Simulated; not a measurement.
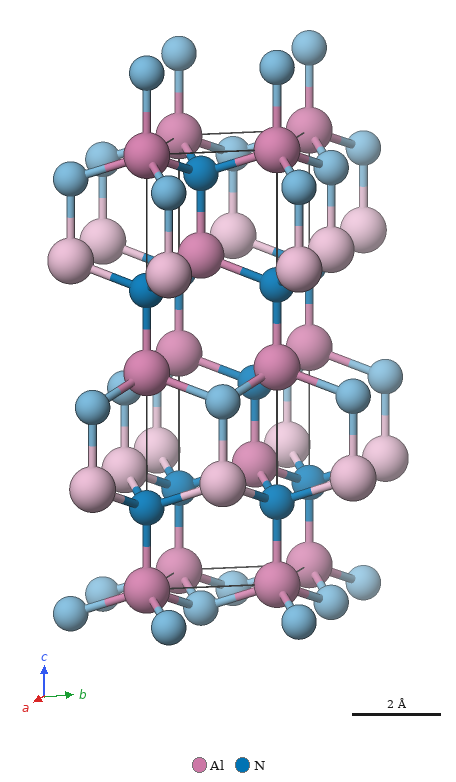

Figure 1. The structure as given in the input (ball-and-stick view of the cell of the calculation, seen slightly off an axis; neighbours outside the cell are drawn fainter). Near neighbours in the crystal (not all of them lie inside the picture): Al has 4 N at 1.89 to 1.90 Å; N has 4 Al at 1.89 to 1.90 Å.

## AlN: band-structure calculation

System: AlN (8 atoms in the cell).
Method: DFT, PBE, plane waves, PAW, no spin polarisation.

The structure was built on a prototype by a generator. The geometry comes from this level: r2SCAN.

### Output
```
scf.n_extra_bands = 6 over 16 filled bands (N_el = 32.0): the run solves 22 bands
Engine: dft, aarch64-unknown-linux-gnu
Pseudopotentials: kind: paw
Pseudopotential: Al, paw, valence charge 3, recommended cutoff 420 eV (normal), Al.paw
Pseudopotential: N, paw, valence charge 5, recommended cutoff 420 eV (normal), N.paw
Functional definition: PBE
  parameter kappa = 0.804
  parameter beta = 0.06672455060314922
  exchange = pbe_x(kappa = kappa, mu = beta*pi^2/3)
  correlation = pbe_c(beta = beta)
Crystal: 8 atoms, lattice volume = 83.355 Å³
Basis set: ecut = 420 eV, 1605 PW (Γ), exchange–correlation on 48×48×144 points (8 copies of the dense FFT grid, shifted against one another)
Bands: 22, of which v1, the nominal top of the filled ones, is band 16 counted from 1 (15 counted from 0)
Symmetry: 12 space group operations
Space group: P63mc (ITA 186), of the structure as read, at distance tolerance 4.4e-5 Å
k-points: 57 of 576 (time reversal used)
Non-local potential: Al, projectors of the file, l = 0: 2, l = 1: 2, l = 2: 1
Non-local potential: N, projectors of the file, l = 0: 2, l = 1: 2, l = 2: 1
PAW form: soft (Blöchl's): semilocal exchange-correlation on the pseudo side does not see the compensation charge
PAW one-centre angular grid: Al, 110 points (default); XC on 64 Gauss nodes
PAW one-centre angular grid: N, 110 points (default); XC on 64 Gauss nodes
Initial density: superposition of atomic densities (neutral atoms: chi_scale 0, normalization atom), corrected by the library's trained network
Initial wavefunctions: pseudopotential atomic-orbital guess
Functional: x = pbe(κ = 0.804, μ = 0.2195149727645171), c = pbe(β = 0.06672455060314922)
SCF iter   1: F=—  HF=-3696.898946 eV  |F-HF|=—  |Δ(HF+E_count)|=         —  Δρ=8.84e-4  dr2=4.40e-4  ethr=1.77e-3  ⟨swp⟩=7.6  Hψ=7406  notcnv=0
preconditioner: auto → none  [insulator: Δε(μ)=4.041 eV  Ē_g=12.430 eV  σ=0.020 eV  W_gap=1.00  n_scr=6 (ndim 8)  ℏωp=23.0 eV  f_vac=0.000  D(μ)=0.00/eV (n_scr^D=0)  ε∞_Penn≈4.4]
SCF iter   2: F=—  HF=-3696.899102 eV  |F-HF|=—  |Δ(HF+E_count)|=   1.56e-4  Δρ=4.21e-4  dr2=6.29e-5  ethr=1.37e-6  ⟨swp⟩=2.0  Hψ=2734  notcnv=0  defer=42
SCF iter   3: F=—  HF=-3696.898746 eV  |F-HF|=—  |Δ(HF+E_count)|=   3.56e-4  Δρ=1.47e-4  dr2=1.22e-5  ethr=1.97e-7  ⟨swp⟩=2.0  Hψ=1824  notcnv=0  defer=42
SCF iter   4: F=—  HF=-3696.898763 eV  |F-HF|=—  |Δ(HF+E_count)|=   1.66e-5  Δρ=2.18e-5  dr2=2.91e-7  ethr=3.82e-8  ⟨swp⟩=2.0  Hψ=1831  notcnv=0  defer=42
iter 5 did not close the SCF: its close was put off for the readings that it lacked (scf_convergence_deferred on its scf_iter line)
SCF iter   5: F=-3696.898763 eV  HF=-3696.898763 eV  |F-HF|=2.34e-8  |Δ(HF+E_count)|=   2.91e-7  Δρ=6.66e-6  dr2=1.55e-8  ethr=9.09e-10  ⟨swp⟩=2.0  Hψ=1829  notcnv=0  defer=42
SCF iter   6: F=-3696.898763 eV  HF=-3696.898763 eV  |F-HF|=1.63e-10  |Δ(HF+E_count)|=   2.69e-8  Δρ=1.32e-6  dr2=1.10e-9  ethr=4.84e-11  ⟨swp⟩=8.8  Hψ=7328  notcnv=0
SCF 1 converged in 6 iterations: F = -3696.898763 eV  dr2 = 1.10e-9
  greatest PAW one-centre occupation: 0.788 electrons in one spin orbital (limit 2), on the N atom at site 7 (counted from 0), in its partial waves of l = 0
NSCF: frozen V_eff on 93 k-points
SCF converged after 6 iterations
Free energy (F): -3696.898763 eV
Harris-Foulkes:  -3696.898763 eV  (|F-HF|=1.63e-10)
Internal energy: -3696.898763 eV  (E = F + TS)
E sigma→0 (E₀):  -3696.898763 eV
Fermi energy:    9.077408 eV
--- Per-component energies (eV) ---
  E_band       = 61.503662
  E_kinetic    = 638.195918
  E_local      = -893.170459  (includes V_loc(G=0)·N_el)
  E_nonlocal   = 221.966410
  E_hartree    = 309.858848
  E_xc         = -407.496157
  E_vxc        = -432.036672  (∫ρ·V_xc dr)
  E_paw        = -2380.767397  (= ΣΔE_a)
  E_vpaw       = -93.169003  (= ΣTr[D̂ρ^β])
  E_aug_tail   = 0.000389  (compensation charges beyond the density's cutoff)
  E_ewald      = -1185.486315
  E_smearing   = -0.000000  (= −TS)
  E_closure    = 0.000000  (closes the sum)
  Σ components = -3696.898763   (vs F -3696.898763, Δ=0.00e0)
--- Forces (eV/Å), atoms counted from 1 ---
  atom   1  Al     0.00000000     0.00000000    -0.00119270
  atom   2  Al     0.00000000     0.00000000    -0.00723245
  atom   3  Al     0.00000000    -0.00000000    -0.00119270
  atom   4  Al     0.00000000    -0.00000000    -0.00723245
  atom   5  N     -0.00000000    -0.00000000     0.00269224
  atom   6  N      0.00000000    -0.00000000     0.00573137
  atom   7  N      0.00000000     0.00000000     0.00269224
  atom   8  N      0.00000000     0.00000000     0.00573137
  max |Σ_I F_I| component: 3.08e-6 eV/Å
--- Stress (GPa, compression-positive) ---
        4.654180       0.000000       0.000000
       -0.000000       4.654180      -0.000000
        0.000000       0.000000       4.554934
  P = ⅓ Tr σ = 4.6211 GPa (46.211 kbar)
--- Band table (eV; the first three rows and the last of 57) ---
  k-point 0: bands = ["-8.0056", "-7.1593", "-7.1209", "-5.9182", "1.1484", "3.7355", "3.8025", "6.4112", "6.4112", "6.6446", "6.6446", "6.7099", "6.7099", "6.9665", "6.9665", "7.0581", "11.2588", "13.3991", "13.6827", "14.1154", "17.2503", "17.4237"]
  k-point 1: bands = ["-7.9470", "-7.4991", "-6.7334", "-6.0341", "1.3562", "2.7704", "4.8349", "6.4301", "6.4301", "6.5686", "6.5686", "6.7058", "6.7890", "6.7890", "6.9436", "6.9436", "11.5521", "12.9199", "13.9438", "14.1196", "17.2368", "17.3088"]
  k-point 2: bands = ["-7.7746", "-7.7746", "-6.3370", "-6.3370", "1.9317", "1.9317", "5.8674", "5.8674", "6.4852", "6.4852", "6.4852", "6.4852", "6.8803", "6.8803", "6.8803", "6.8803", "12.2093", "12.2093", "14.0944", "14.0944", "17.2306", "17.2306"]
  k-point 56: bands = ["-5.4889", "-5.4889", "-5.4584", "-5.4584", "2.3382", "2.3382", "2.7479", "2.7479", "3.3410", "3.3410", "3.8081", "3.8081", "5.6424", "5.6424", "5.7831", "5.7831", "12.6989", "12.6989", "14.7001", "14.7001", "15.7801", "15.7801"]
```

### File rho_z.tsv
```
# z_ang	rho[e/angstrom^3]
# format = dft-planar-average/11
# lattice	3.097163026	0.000000000	0.000000000
# lattice	-1.548581513	2.682221861	0.000000000
# lattice	0.000000000	0.000000000	10.033943253
# sites	8
# site	13	0.000000000	0.000000000	-0.012696991
# site	13	-0.000000000	1.788147907	2.506873238
# site	13	0.000000000	0.000000000	5.004274636
# site	13	1.548581513	0.894073954	7.523844865
# site	7	0.000000000	0.000000000	1.888494387
# site	7	-0.000000000	1.788147907	4.397029711
# site	7	0.000000000	0.000000000	6.905466013
# site	7	1.548581513	0.894073954	9.414001338
0.000000	3.480090e-1
0.139360	2.567807e-1
0.278721	1.938315e-1
0.418081	1.564984e-1
0.557441	1.409616e-1
0.696802	1.426368e-1
0.836162	1.578655e-1
0.975522	1.867505e-1
1.114883	2.339290e-1
1.254243	3.061377e-1
1.393603	4.085828e-1
1.532964	5.311319e-1
1.672324	6.414383e-1
1.811684	7.115930e-1
1.951045	7.312436e-1
2.090405	6.915558e-1
2.229765	5.934218e-1
2.369125	4.657714e-1
2.508486	3.474400e-1
2.647846	2.567080e-1
2.787206	1.940800e-1
2.926567	1.569544e-1
3.065927	1.417443e-1
3.205287	1.439790e-1
3.344648	1.598228e-1
3.484008	1.891404e-1
3.623368	2.364846e-1
3.762729	3.086465e-1
3.902089	4.109017e-1
4.041449	5.331357e-1
4.180810	6.429485e-1
4.320170	7.126685e-1
4.459530	7.324558e-1
4.598891	6.932083e-1
4.738251	5.950625e-1
4.877611	4.669261e-1
5.016972	3.480090e-1
5.156332	2.567807e-1
5.295692	1.938315e-1
5.435053	1.564984e-1
5.574413	1.409616e-1
5.713773	1.426368e-1
5.853134	1.578655e-1
5.992494	1.867505e-1
6.131854	2.339290e-1
6.271215	3.061377e-1
6.410575	4.085828e-1
6.549935	5.311319e-1
6.689296	6.414383e-1
6.828656	7.115930e-1
6.968016	7.312436e-1
7.107376	6.915558e-1
7.246737	5.934218e-1
7.386097	4.657714e-1
7.525457	3.474400e-1
7.664818	2.567080e-1
7.804178	1.940800e-1
7.943538	1.569544e-1
8.082899	1.417443e-1
8.222259	1.439790e-1
8.361619	1.598228e-1
8.500980	1.891404e-1
8.640340	2.364846e-1
8.779700	3.086465e-1
8.919061	4.109017e-1
9.058421	5.331357e-1
9.197781	6.429485e-1
9.337142	7.126685e-1
9.476502	7.324558e-1
9.615862	6.932083e-1
9.755223	5.950625e-1
9.894583	4.669261e-1
```

### File v_z.tsv
```
# z_ang	v_es[eV]	v_tot[eV]
# format = dft-planar-average/11
# xc	pbe
# density_cutoff_ev	1680
# datasets	Al=:simpson_from_first_knot:soft	N=:simpson_from_first_knot:soft
# lattice	3.097163026	0.000000000	0.000000000
# lattice	-1.548581513	2.682221861	0.000000000
# lattice	0.000000000	0.000000000	10.033943253
# sites	8
# site	13	0.000000000	0.000000000	-0.012696991
# site	13	-0.000000000	1.788147907	2.506873238
# site	13	0.000000000	0.000000000	5.004274636
# site	13	1.548581513	0.894073954	7.523844865
# site	7	0.000000000	0.000000000	1.888494387
# site	7	-0.000000000	1.788147907	4.397029711
# site	7	0.000000000	0.000000000	6.905466013
# site	7	1.548581513	0.894073954	9.414001338
0.000000	2.152423e0	-1.003276e1
0.139360	3.027265e0	-8.284701e0
0.278721	3.376936e0	-6.946328e0
0.418081	3.844394e0	-5.439859e0
0.557441	4.754096e0	-3.760944e0
0.696802	6.163276e0	-2.144501e0
0.836162	7.728569e0	-6.201866e-1
0.975522	8.906831e0	3.037473e-1
1.114883	9.374464e0	2.945775e-1
1.254243	8.718329e0	-1.015411e0
1.393603	6.786796e0	-3.724684e0
1.532964	3.985134e0	-7.245185e0
1.672324	8.891858e-1	-1.093111e1
1.811684	-1.689827e0	-1.396629e1
1.951045	-2.995107e0	-1.569312e1
2.090405	-2.761688e0	-1.579385e1
2.229765	-1.348718e0	-1.444258e1
2.369125	5.046149e-1	-1.227819e1
2.508486	2.099092e0	-1.006775e1
2.647846	2.967075e0	-8.342009e0
2.787206	3.304865e0	-7.026257e0
2.926567	3.745448e0	-5.550997e0
3.065927	4.614088e0	-3.890101e0
3.205287	5.990848e0	-2.299036e0
3.344648	7.557106e0	-8.301361e-1
3.484008	8.763615e0	1.012909e-1
3.623368	9.256901e0	1.489879e-1
3.762729	8.612067e0	-1.144174e0
3.902089	6.681294e0	-3.857004e0
4.041449	3.866234e0	-7.384839e0
4.180810	7.579797e-1	-1.108126e1
4.320170	-1.802683e0	-1.411014e1
4.459530	-3.057279e0	-1.580362e1
4.598891	-2.769199e0	-1.585509e1
4.738251	-1.320698e0	-1.445848e1
4.877611	5.494453e-1	-1.226433e1
5.016972	2.152423e0	-1.003276e1
5.156332	3.027265e0	-8.284701e0
5.295692	3.376936e0	-6.946328e0
5.435053	3.844394e0	-5.439859e0
5.574413	4.754096e0	-3.760944e0
5.713773	6.163276e0	-2.144501e0
5.853134	7.728569e0	-6.201866e-1
5.992494	8.906831e0	3.037473e-1
6.131854	9.374464e0	2.945775e-1
6.271215	8.718329e0	-1.015411e0
6.410575	6.786796e0	-3.724684e0
6.549935	3.985134e0	-7.245185e0
6.689296	8.891858e-1	-1.093111e1
6.828656	-1.689827e0	-1.396629e1
6.968016	-2.995107e0	-1.569312e1
7.107376	-2.761688e0	-1.579385e1
7.246737	-1.348718e0	-1.444258e1
7.386097	5.046149e-1	-1.227819e1
7.525457	2.099092e0	-1.006775e1
7.664818	2.967075e0	-8.342009e0
7.804178	3.304865e0	-7.026257e0
7.943538	3.745448e0	-5.550997e0
8.082899	4.614088e0	-3.890101e0
8.222259	5.990848e0	-2.299036e0
8.361619	7.557106e0	-8.301361e-1
8.500980	8.763615e0	1.012909e-1
8.640340	9.256901e0	1.489879e-1
8.779700	8.612067e0	-1.144174e0
8.919061	6.681294e0	-3.857004e0
9.058421	3.866234e0	-7.384839e0
9.197781	7.579797e-1	-1.108126e1
9.337142	-1.802683e0	-1.411014e1
9.476502	-3.057279e0	-1.580362e1
9.615862	-2.769199e0	-1.585509e1
9.755223	-1.320698e0	-1.445848e1
9.894583	5.494453e-1	-1.226433e1
```

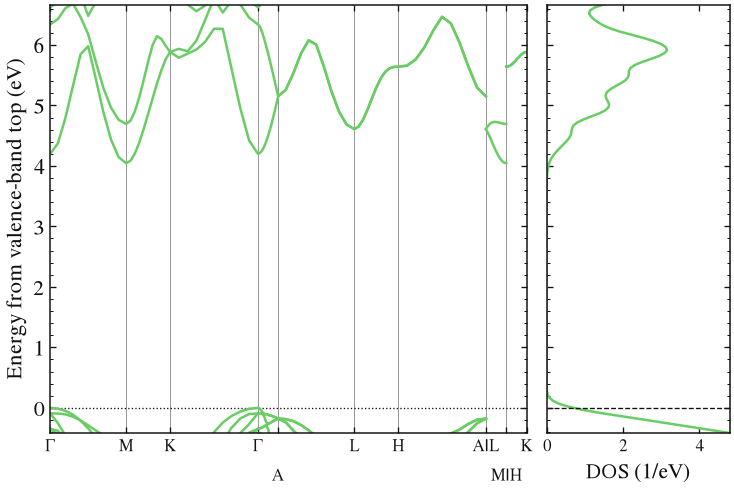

Figure 2. Band structure along Γ–M–K–Γ–A–L–H–A|L–M|H–K and density of states (the curve is built from the levels of the k mesh with Gaussians 0.3 eV wide, which also blur the band edges), with energies from the valence-band top. There is a gap of 4.04 eV on this path, indirect, from Γ to M.

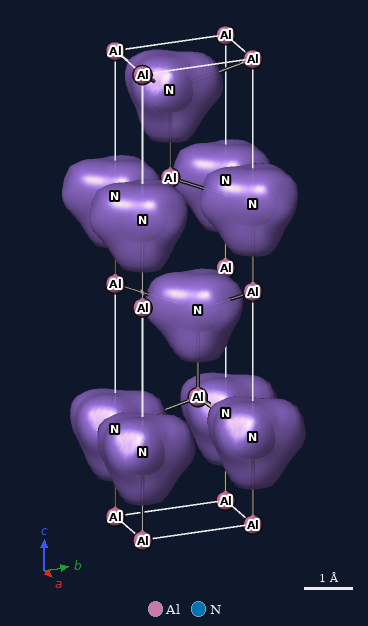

Figure 3. Isosurface of the electron localisation function at 0.75 (purple), seen slightly off an axis. Only the valence region is drawn (cores and ρ < 0.01 e/Å³ removed). Sticks mark near contacts. The outline is the cell set on symmetry axes. Values along some short contacts: Al–N (1.89 Å): the ELF is about 0.85 at the midpoint. The plotted fields are those of the smooth pseudo-waves, so they aren't physical inside the PAW spheres.

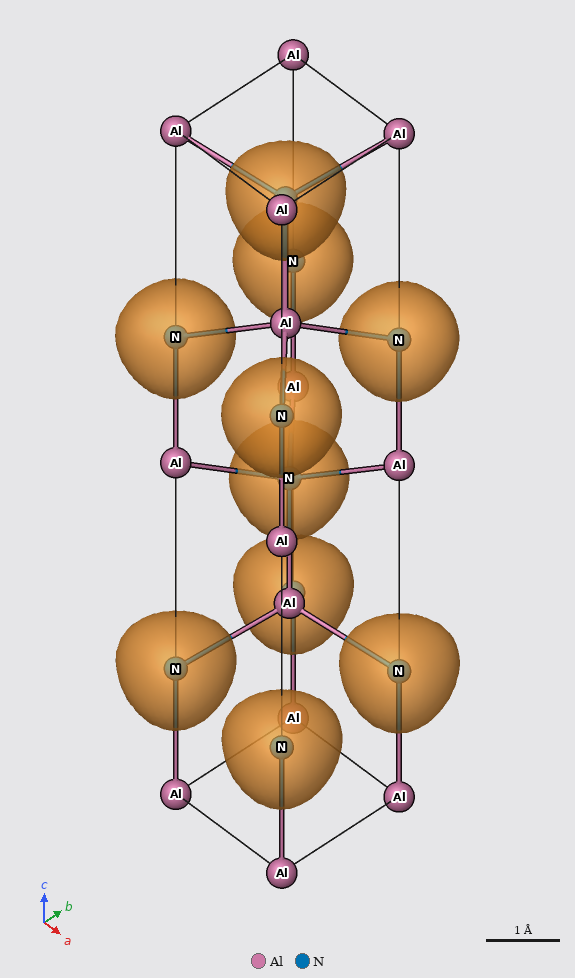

Figure 4. Isosurface of the valence electron density at 0.8 e/Å³ (orange), seen at an oblique angle. Sticks mark near contacts. The outline is the cell set on symmetry axes. At this value the density breaks into separate islands; it holds about 50 % of the electrons treated as valence. It is pinched off along the Al–N (1.89 Å) contacts. On the grid the lowest density along these lines, outside the cores, is 0.57 e/Å³ (Al–N, 1.89 Å).

The run was set up as follows.

### The input
```yaml
crystal:
  lattice:
    - [3.0971630264, 0.0, 0.0]
    - [-1.5485815132, 2.6822218605, 0.0]
    - [0.0, 0.0, 10.0339432529]
  atoms:
    - { symbol: Al, position: [0.0, 0.0, -0.0012654039] }
    - { symbol: Al, position: [0.3333333333, 0.6666666667, 0.249839288] }
    - { symbol: Al, position: [0.0, 0.0, 0.4987345961] }
    - { symbol: Al, position: [0.6666666667, 0.3333333333, 0.749839288] }
    - { symbol: "N", position: [0.0, 0.0, 0.1882105907] }
    - { symbol: "N", position: [0.3333333333, 0.6666666667, 0.4382155251] }
    - { symbol: "N", position: [0.0, 0.0, 0.6882105907] }
    - { symbol: "N", position: [0.6666666667, 0.3333333333, 0.9382155251] }
kpoints:
  mp_grid: { grid: [12, 12, 4] }
  band_path:
    path:
      - [[0.0, 0.0, 0.0], [0.5, 1.248340164299e-16, 9.075418992916e-34], [0.3333333333333, 0.3333333333333, 8.707587459297e-34], [0.0, 0.0, 0.0], [1.917239505953e-51, 4.614793664017e-51, 0.5], [0.5, 1.248340164299e-16, 0.5], [0.3333333333333, 0.3333333333333, 0.5], [1.917239505953e-51, 4.614793664017e-51, 0.5]]
      - [[0.5, 1.248340164299e-16, 0.5], [0.5, 1.248340164299e-16, 9.075418992916e-34]]
      - [[0.3333333333333, 0.3333333333333, 0.5], [0.3333333333333, 0.3333333333333, 8.707587459297e-34]]
    npoints: 10
hamiltonian:
  xc: pbe
scf:
  occupations: { method: fermi_dirac, width: 0.02 }
  n_extra_bands: 6
output:
  forces: true
  stress: true
  eigenvalues: true
  write_density: true
  write_potential: true
  elf: true
  volumetric_format: npy
```

Launched with:
```bash
dft run input.yaml --threads 4 --pin off --max-ram 7372MiB --backend cpu --events-out ev --progress --plain --runs-dir out
```

### Key numbers

```tsv
quantity	value
outcome	converged
space group (tolerance 0.01 Å)	P6₃mc (186)
electrons treated	32
free energy	−3696.8988 eV
Fermi energy	9.077 eV
gap on the k-point mesh	4.04 eV
pressure	4.62 GPa
largest force (length of the vector)	0.007 eV/Å
hardware	4 threads of Arm Neoverse V1, 24 GiB of memory available, shared host
wall time	4.9 s (CPU time 19 s)
peak memory	0.41 GiB
```
